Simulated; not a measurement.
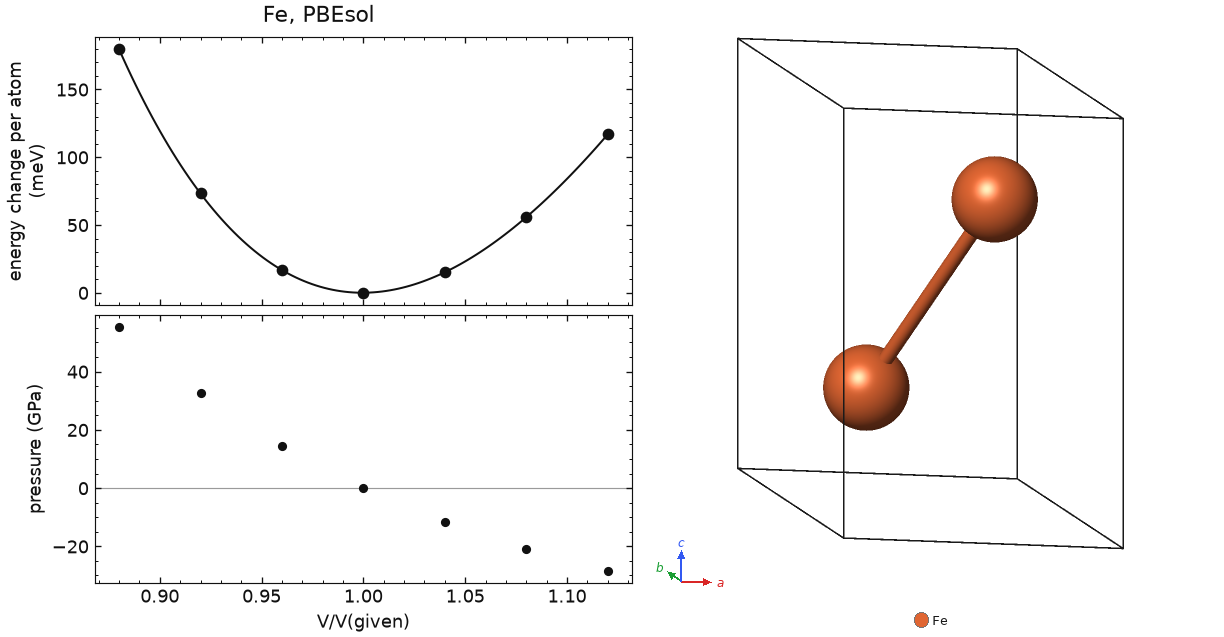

Caption: Energy change per atom and pressure against V/V(given) for Fe, space group P6_3/mmc (No. 194). The conventional cell is drawn beside the plot.

V(given) is 9.82 Å³/atom.

A third-order Birch–Murnaghan fit gives V0 = 9.81 Å³/atom, B0 = 324 GPa and B′ = 4.6. The energy change per atom is 180 meV at V/V(given) 0.88 and 117 meV at 1.12; the lowest computed point is at V/V(given) 1.00 (0 meV), in a single well. The pressure falls from 55.26 GPa at V/V(given) 0.88 to −28.32 GPa at 1.12, and changes sign near 1.00.

Calculation: plane-wave DFT, scalar-relativistic PAW made under PBE with cores redone for the functional, no dispersion; the given relaxed cell is scaled uniformly, energy at zero smearing counts from the unscaled cell, pressure at the given Fermi-Dirac smearing is positive in compression. Level: PBEsol, spin-polarised. The state reached is without moments.

```tsv
setting	value
wave cutoff	420 eV
smearing width	0.05 eV
k mesh	17×17×9
```

Cell as given: a = 2.430 Å, b = 2.430 Å, c = 3.839 Å, α = 90.00°, β = 90.00°, γ = 120.00°; 2 atoms.

Limits of the calculation: search for a lower magnetic state is off.

Timing: 7 timed runs behind this (PBEsol equation of state; inputs of 2 atoms) took 6.6 to 12 s of wall time each (median 7.7 s), on 2 threads of Arm Neoverse V2. The hosts were shared with other jobs. The program was a development build.
